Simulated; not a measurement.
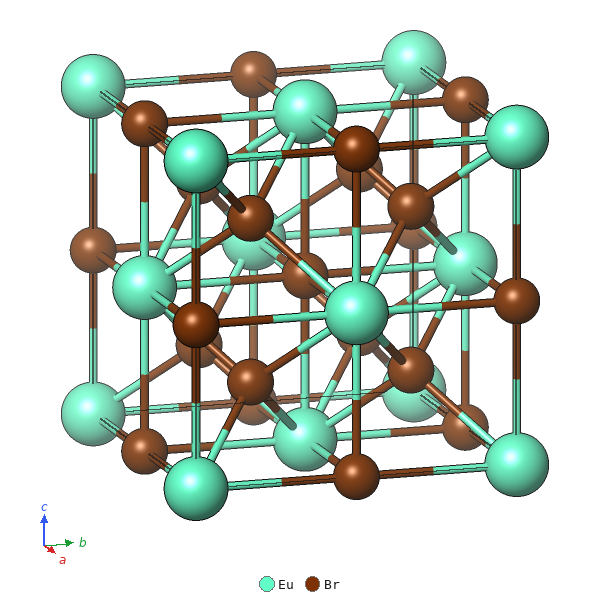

Crystal structure, ball-and-stick style, seen slightly off an axis. The frame is the conventional unit cell; atoms at its boundary are shown with their periodic copies.

EuBr3, D0₃ (BiF₃ or Fe₃Al type), space group Fm-3m (No. 225), a = 7.635 Å, b = 7.635 Å, c = 7.635 Å, α = 90.00°, β = 90.00°, γ = 90.00°. The structure was taken from a structure type filled with these elements by a generator (whether the compound takes this form wasn't checked). Earlier steps of the study, as a rule a relaxation of our own, may have changed the cell and positions, so they can lie some per cent off the listed ones. It was run through an electronic-structure code as a DFT input.

This one geometry was computed with an electronic-structure code (DFT, plane waves, PAW) at five levels of theory: r2SCAN, PBE, PBE with spin-orbit coupling, PBEsol and LDA.

Q: Which level gives the highest pressure at this volume, and what does that say about its equilibrium volume?

A: Highest: r2SCAN (-0.5 GPa), PBE (0.0 GPa) and PBE with spin-orbit coupling (0.0 GPa), which points to the largest equilibrium volume. Lowest, with the smallest volume: LDA (-4.6 GPa). Levels within 0.5 GPa of each other can't be told apart.

Q: How does the band gap change with the level of theory?

A: All levels give a metal.

Q: Collect the results in a table.

A:
| level | cutoff (eV) | k-mesh of the run's cell | gap (eV) | pressure (GPa) | absolute moment (μB/atom) |
| --- | --- | --- | --- | --- | --- |
| r2SCAN | 500 | 10×10×10 | metal | -0.5 | 1.87 |
| PBE | 420 | 10×10×10 | metal | 0.0 | 1.86 |
| PBE with spin-orbit coupling | 420 | 10×10×10 | metal | 0.0 | 1.83 |
| PBEsol | 420 | 10×10×10 | metal | -2.8 | 1.86 |
| LDA | 420 | 10×10×10 | metal | -4.6 | 1.85 |

Gaps are taken on the k-mesh, the band path or extra points of each run.

Time and hardware: 5 timed runs behind this (inputs of 4 atoms) took 12 s to 5.6 min of wall time each (median 47 s), on 2 threads of Arm Neoverse V2. For example: LDA single point, 12 s; PBEsol single point, 16 s; r2SCAN single point, 47 s; PBE single point with spin-orbit coupling, 5.6 min. Launch command: `dft run input.yaml --threads 2 --pin off --max-ram 2662MiB --backend cpu --events-out ev --progress --plain --runs-dir out`. Each time covers all that its run computed. The hosts were shared, and the program was a development build.
